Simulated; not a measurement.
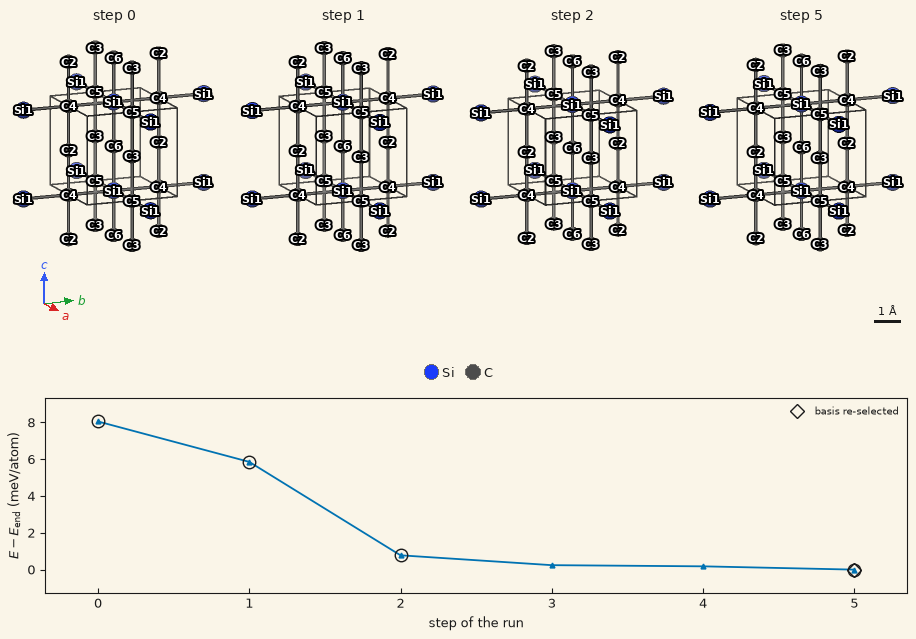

Frames of a relaxation of a crystal of SiC5 (a generated structure, set up in P4/mmm) (coarse preliminary run), marked on the history of the run. The picture is a ball-and-stick view of the cell of the calculation, seen slightly off an axis.

Level of theory: DFT PBE, scalar-relativistic, plane waves, PAW. Set-up: plane-wave cutoff 420 eV; k-point mesh 4 × 4 × 6; occupations gaussian; smearing width 0.1 eV; no spin polarisation; cell and atoms relaxed; force threshold 0.04 eV/Å; at most 70 steps.

What happens along the run?

No atom moves by more than 0.005 Å relative to the cell. The drawn cell changes as follows: a = b 3.834 → 3.886 Å (+1.4 %), c 3.582 → 3.501 Å (−2.3 %); the volume changes by +0.4 %. Among the contacts that change: Si1–C6 1.791 → 1.750 Å, C2–C4 1.791 → 1.750 Å, Si1–C4 1.917 → 1.943 Å. The space group stays P4/mmm (No. 123). After 4 accepted moves (5 points after the start) the energy has fallen by 8.1 meV per atom. All forces vanish by symmetry, so only the cell relaxes. The pressure goes from −0.42 to 0.11 GPa. At 1 point the geometry stayed and the basis and grid were re-selected for the new cell (energy shift of 0.2 meV per atom at most each time). Energy changes below include the shifts from bases selected anew. From step 0 to 1: volume +0.2 %, energy −2.2 meV per atom. From step 1 to 2: volume −0.6 %, energy −5.1 meV per atom. From step 2 to 5: volume +0.8 %, energy −0.8 meV per atom.

Limits of the set-up: the k-point mesh may be coarse for a cell with partly filled bands.

Run time: the PBE cell relaxation behind this (6 atoms in its input) took 15 s of wall time on one thread of Intel Xeon at 2.7 GHz, with a peak memory of 0.34 GiB. The command was `dft run input.yaml --threads 1 --pin off --max-ram 2560MiB --backend cpu --events-out ev --progress --plain --runs-dir out`. The host was shared, so the time is rough. The program was a development build.
